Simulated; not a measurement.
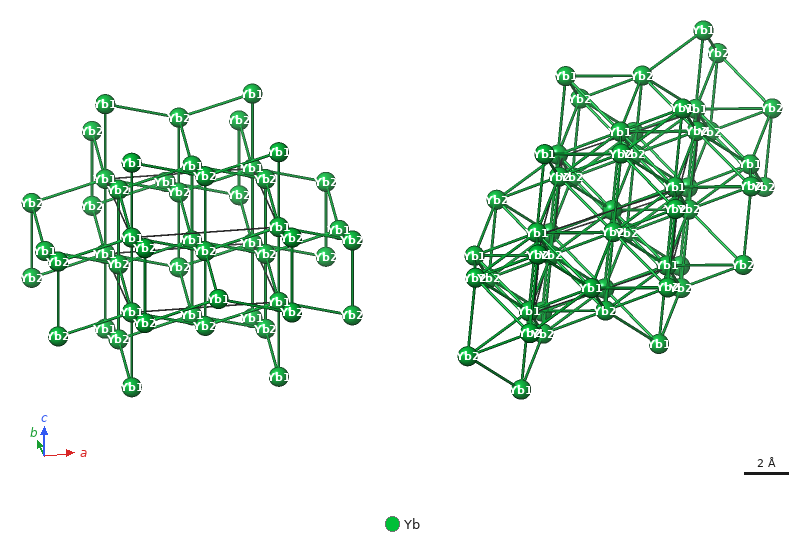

Two geometries of solid Yb (a generated structure, set up in I4_1/amd), drawn at one scale. One is the start of a relaxation, the other its converged end. A ball-and-stick model of the conventional cell (2 times the calculation's cell), seen from a free direction. Lengths and directions refer to the drawn axes.

All numbers below come from an electronic-structure code, DFT, BLYP, plane waves (420 eV) with PAW, scalar-relativistic. Set-up: plane-wave cutoff 420 eV; k-point mesh 10 × 10 × 7; occupations fermi dirac; smearing width 0.1 eV; no spin polarisation; cell and atoms relaxed; force threshold 0.01 eV/Å; at most 60 steps.

### Which of the two is the end point?

The right one is the relaxed one. Phase: beta-Sn type. After 17 accepted moves (19 points after the start) the energy has fallen by 0.646 eV per cell of the calculation. The largest force component goes from 0.00022 to 0.00076 eV/Å. Pressure: −0.93 GPa at the start and 0.01 GPa at the end. The SCF was repeated twice at an unchanged geometry on a basis and grid sized afresh for the cell, which shifted the energy by 42.6 meV per cell of the calculation at most. The largest moves relative to the cell, 0.27 Å, are those of Yb1 and Yb2. Yb2 goes along [1 −1 0]. The volume changes by −14.3 %, with a = b 6.822 → 7.182 Å (+5.3 %), c 3.725 → 3.736 Å (+0.3 %), α 90.0° → 75.0°, β 90.0° → 75.0°, γ 90.0° → 53.7°. Near-neighbour distances that change, for instance: Yb1–Yb1 5.171 → 3.742 Å, Yb1–Yb2 4.409 → 3.754 Å, Yb1–Yb2 (another image) 3.536 → 3.750 Å, Yb1–Yb1 (another image) 3.725 → 3.736 Å. New near contacts form: Yb1–Yb1 (5.17 → 3.74 Å), Yb2–Yb2 (5.17 → 3.74 Å). Among the angles between lasting bonds that change: Yb2–Yb1–Yb2 94.0° → 146.3°, Yb2–Yb1–Yb2 94.0° → 59.9°, Yb2–Yb1–Yb2 94.0° → 109.8°. The space group (tolerance 0.01 Å) goes from I4_1/amd (No. 141) to C2/c (No. 15).

Limits of the set-up: 4f states are treated without a Hubbard U.

The BLYP relaxation behind this (2 atoms in its input) took 3.1 min of wall time on 2 threads of Intel Xeon 6975P-C (Granite Rapids). The host was shared, and the program was a development build.
